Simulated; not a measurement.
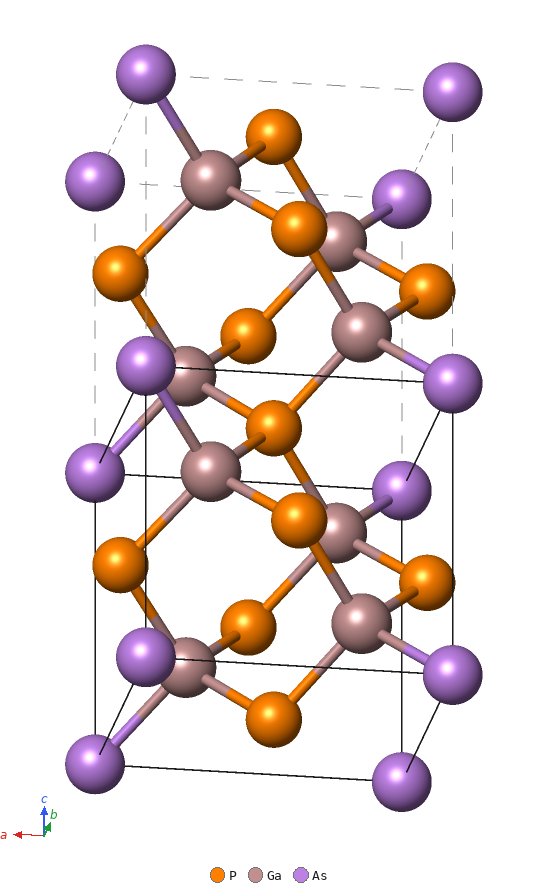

Ball-and-stick representation of a periodic structure, projected from a general direction. The drawing covers 1×1×2 cells, and the solid lines enclose one conventional unit cell.

Ga4AsP3, space group P-43m (No. 215), a = 5.50 Å, b = 5.50 Å, c = 5.50 Å, α = 90.00°, β = 90.00°, γ = 90.00°.

Method used: difference of finished runs, DFT, PBE, plane waves, PAW. It ran with a plane-wave cutoff of 420 eV.

Question: How large a gap does the method give, if there is one?

Answer: A semiconductor at this level, with a gap of 1.30 eV.

Provenance: a structure type filled with these elements by a generator (whether the compound takes this form wasn't checked). Earlier steps of the study, as a rule a relaxation of our own, may have changed the cell and positions, so they can lie some per cent off the listed ones. It was run through an electronic-structure code as a DFT input.
